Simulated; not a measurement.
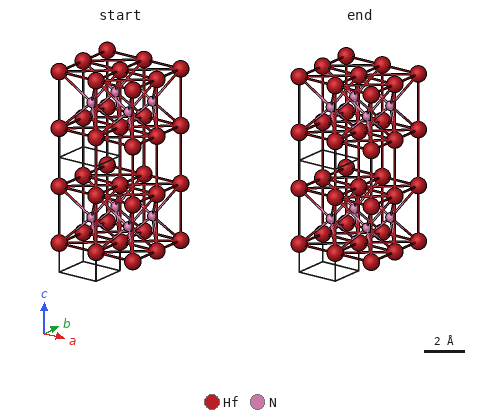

The structure of a crystal of Hf2N (a generated structure, set up in P-6m2) before (left) and after (right) a relaxation, at one scale.

A ball-and-stick model of the cell of the calculation, repeated 2 × 2 × 2 with one cell outlined, seen slightly off an axis.

The run lets cell and atoms move.

Theory: Kohn-Sham DFT of a periodic cell, LDA, built-in PAW.

Input file:
```yaml
crystal:
  lattice:
    - [3.08017, 0.0, 0.0]
    - [-1.54008, 2.6675, 0.0]
    - [0.0, 0.0, 5.8821]
  atoms:
    - { symbol: Hf, position: [0.0, 0.0, 0.74743] }
    - { symbol: Hf, position: [0.0, 0.0, 0.25257] }
    - { symbol: "N", position: [0.66667, 0.33333, 0.5] }
hamiltonian:
  xc: lda
  pseudopotentials: { kind: paw }
kpoints:
  mp_grid: { grid: [10, 10, 5] }
scf:
  occupations: { method: fermi_dirac, width: 0.05 }
output:
  forces: true
  stress: true
  eigenvalues: true
relax:
  f_tol: 0.01
  max_steps: 40
  cell: { stress_tol: 0.05 }
```

Run as
```bash
dft run input.yaml --threads 2 --pin off --max-ram 5632MiB --backend cpu --events-out ev --progress --plain --runs-dir out
```

> What changed between the two?

The largest moves relative to the cell, 0.012 Å, are those of Hf atoms. N stays in place. Cell: a = b 3.080 → 3.018 Å (−2.0 %), c 5.882 → 5.726 Å (−2.6 %). Volume −6.5 %. Among the contacts that change: Hf–Hf 2.971 → 2.870 Å, Hf–Hf 3.080 → 3.018 Å, Hf–Hf 2.911 → 2.857 Å, Hf–N 2.298 → 2.253 Å. The space group stays P-6m2 (No. 187). After 4 accepted moves (7 points after the start) the energy has fallen by 34.7 meV per atom. The largest force component goes from 0.45 to 0.00018 eV/Å. Pressure: −10.45 GPa at the start and 0.00 GPa at the end. The line search rejected the trial step at point 1 of the run, counted from 0. At 2 points the geometry stayed and the basis and grid were re-selected for the new cell (energy shift of 1.5 meV per atom at most each time). At step 1 the optimiser overshot: the energy rose above the start, and later steps came back. Cost: 28 s on 2 threads of Arm Neoverse V2, with other jobs on the host, peak memory 0.34 GiB.
